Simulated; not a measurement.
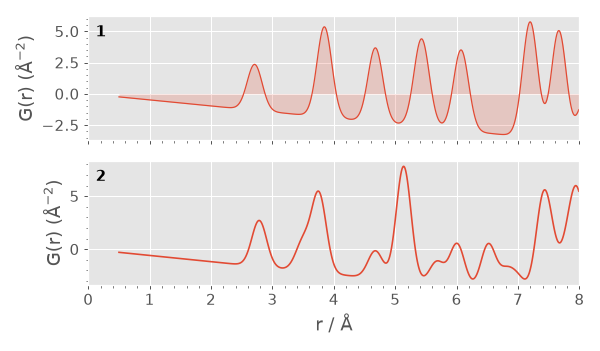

Simulated neutron pair distribution function, G(r) = R(r)/r − 4πρ₀r, summed over the atomic distances of the structure with each pair weighted by the product of the tabulated coherent neutron scattering lengths (natural isotope mix where the element has one); every distance is a Gaussian of σ = 0.12 Å. No termination ripples are included.

Candidate structures:

A. 
```
Yb S
1.0
     3.76351    0.00000    0.00000
    -1.88176    3.25930    0.00000
     0.00000    0.00000    3.49753
Yb S
1 1
Direct
  0.00000 0.00000 0.00000
  0.66667 0.33333 0.50000
```

B. 
```yaml
crystal:
  lattice:
    - [4.67937, 0.00000, 0.00000]
    - [-2.33968, 4.05245, 0.00000]
    - [0.00000, 0.00000, 5.48539]
  atoms:
    - { symbol: Yb, position: [0.66667, 0.33333, 0.75000] }
    - { symbol: Yb, position: [0.33333, 0.66667, 0.25000] }
    - { symbol: S, position: [0.66667, 0.33333, 0.25000] }
    - { symbol: S, position: [0.33333, 0.66667, 0.75000] }
```

Origins: A, the geometry relaxed with DFT PBEsol, scalar-relativistic, plane waves, PAW; the starting structure was generated, so it need not be a known form of this composition; B, coordinates from a relaxation at fixed volume with DFT PBEsol, scalar-relativistic, plane waves, PAW; the starting structure was generated, so it need not be a known form of this composition.

Which PDF belongs to which candidate?

curve 1 is B (YbS, first clear peaks at 2.71 Å (Yb–S) and 3.85 Å (Yb–Yb)); curve 2 is A (YbS, first clear peaks at 2.78 Å (Yb–S) and 3.75 Å (Yb–Yb)).

Wall-clock times: PBEsol fixed-volume relaxation (4 atoms), 16 s; PBEsol elastic-constant run (2 atoms), 2 min. They ran on 4 threads (processor not recorded). The times give a sense of scale, and aren't a controlled comparison. The program was a development build.
